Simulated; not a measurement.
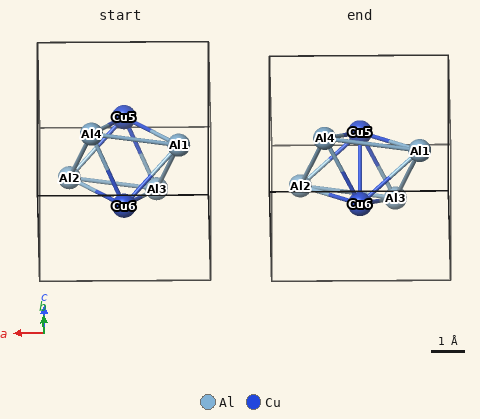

The structure of solid Al2Cu (a generated structure, set up in P4/m) before (left) and after (right) a relaxation, at one scale.

A ball-and-stick model of the cell of the calculation, seen from a free direction.

Method: DFT PBE, scalar-relativistic, plane waves, PAW.

Input
```yaml
crystal:
  lattice:
    - [5.2325937396, 0.0, 0.0]
    - [0.0, 5.2325937396, 0.0]
    - [0.0, 0.0, 5.4164333235]
  atoms:
    - { symbol: Al, position: [0.1778908141, 0.6868416356, 0.5] }
    - { symbol: Al, position: [0.8221091859, 0.3131583644, 0.5] }
    - { symbol: Al, position: [0.3131583644, 0.1778908141, 0.5] }
    - { symbol: Al, position: [0.6868416356, 0.8221091859, 0.5] }
    - { symbol: Cu, position: [0.5, 0.5, 0.7887737082] }
    - { symbol: Cu, position: [0.5, 0.5, 0.2112262918] }
basis:
  ecutwfc: 420
kpoints:
  mp_grid: { grid: [8, 8, 8] }
hamiltonian:
  xc: pbe
scf:
  occupations: { method: gaussian, width: 0.1 }
output:
  forces: true
  stress: true
  eigenvalues: true
  write_density: true
  write_potential: true
  elf: true
  volumetric_format: npy
relax:
  adjacent_minimum: "off"
  f_tol: 0.01
  max_steps: 80
  cell: { stress_tol: 0.05 }
```

Command:
```bash
dft run input.yaml --threads 1 --pin off --max-ram 2560MiB --backend cpu --events-out ev --progress --plain --runs-dir out
```

> What changed between the two?

The energy falls by 65.8 meV per cell of the calculation in 9 accepted moves (10 points after the start). The largest force component goes from 0.22 to 0.0017 eV/Å. The pressure goes from 0.56 to 0.02 GPa. The SCF was repeated once at an unchanged geometry on a basis and grid sized afresh for the cell, which shifted the energy by 0.9 meV per cell of the calculation at most. The largest moves relative to the cell, 0.12 Å, are those of Cu5 and Cu6. Cu6 goes along +c. By element the largest moves are Cu 0.12 Å, Al 0.08 Å. Cell: a = b 5.233 → 5.477 Å (+4.7 %), c 5.416 → 4.797 Å (−11.4 %). Volume −3.0 %. Some distances before and after: Cu5–Cu6 3.128 → 2.532 Å, Al1–Al3 2.756 → 3.003 Å, Al1–Al2 2.700 → 2.778 Å, Al1–Al3 (another image) 2.665 → 2.693 Å. New near contacts form, among them: Cu5–Cu6 (3.13 → 2.53 Å). Among the angles between lasting bonds that change: Al1–Cu5–Al2 102.5° → 118.4°, Al1–Cu5–Cu6 128.8° → 120.8°, Al1–Cu5–Al3 66.9° → 74.8°. The space group stays P4/m (No. 83).

Run time: the PBE cell relaxation behind this (6 atoms in its input) took 4 min on one thread of Intel Xeon Platinum 8488C (Sapphire Rapids), with a peak memory of 0.62 GiB. The host was shared, and the program was a development build.
